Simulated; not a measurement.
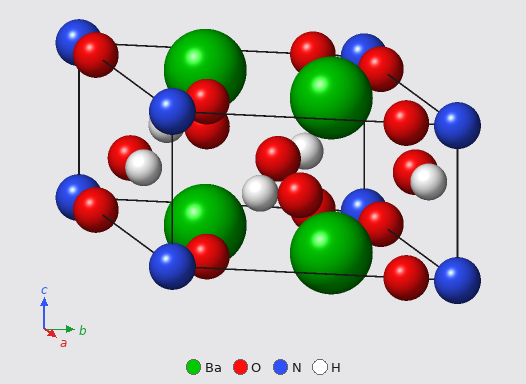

Structure drawing (spheres-only), viewed slightly off an axis. The simulation cell is drawn as a box.

```yaml
crystal:
  lattice:
    - [3.48989, 6.04467, 0.00000]
    - [-3.48989, 6.04467, 0.00000]
    - [0.00000, 0.00000, 3.84293]
  atoms:
    - { symbol: Ba, position: [0.33330, 0.33340, 0.00000] }
    - { symbol: Ba, position: [0.66670, 0.66660, 0.00000] }
    - { symbol: O, position: [0.17960, 0.00000, 0.00000] }
    - { symbol: O, position: [0.00000, 0.82040, 0.00000] }
    - { symbol: O, position: [0.82040, 0.17960, 0.00000] }
    - { symbol: N, position: [0.00000, 0.00000, 0.00000] }
    - { symbol: O, position: [0.44860, 0.55140, 0.50000] }
    - { symbol: O, position: [0.55140, 0.00000, 0.50000] }
    - { symbol: O, position: [0.00000, 0.44860, 0.50000] }
    - { symbol: H, position: [0.30816, 0.69184, 0.50000] }
    - { symbol: H, position: [0.69184, 0.00000, 0.50000] }
    - { symbol: H, position: [0.00000, 0.30816, 0.50000] }
```

Calculation details: DFT, PAW plane waves, PBE; E_cut = 420 eV, a 6×6×8 k-point grid, Fermi-Dirac smearing of 0.1 eV, no spin polarisation.

> What net charge does each kind of atom have (Bader)?

Ba +1.60 e; H +0.51 e; N +0.86 e; O -1.27 to -0.58 e.

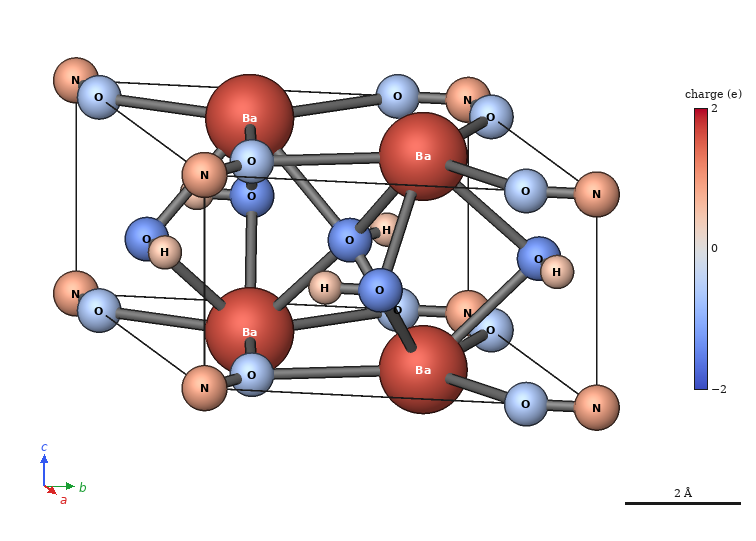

The atoms coloured by those charges.

The structure is a structure as deposited in the Crystallography Open Database; no relaxation was done. It went into a calculation with the program.

At this level of theory the cell isn't at rest (force components up to 0.6 eV/Å), so its distances can differ from those at equilibrium, the more so the softer the solid.

Time and hardware: the run behind this (12 atoms in its input) needed 3.6 min of wall time on one thread of Intel Xeon 6975P-C (Granite Rapids), with a peak memory of 0.64 GiB. Launch command: `dft run input.yaml --threads 1 --pin off --max-ram 2560MiB --backend cpu --events-out ev --progress --plain --runs-dir out`. The host was shared, so the time is rough. The program was a development build.
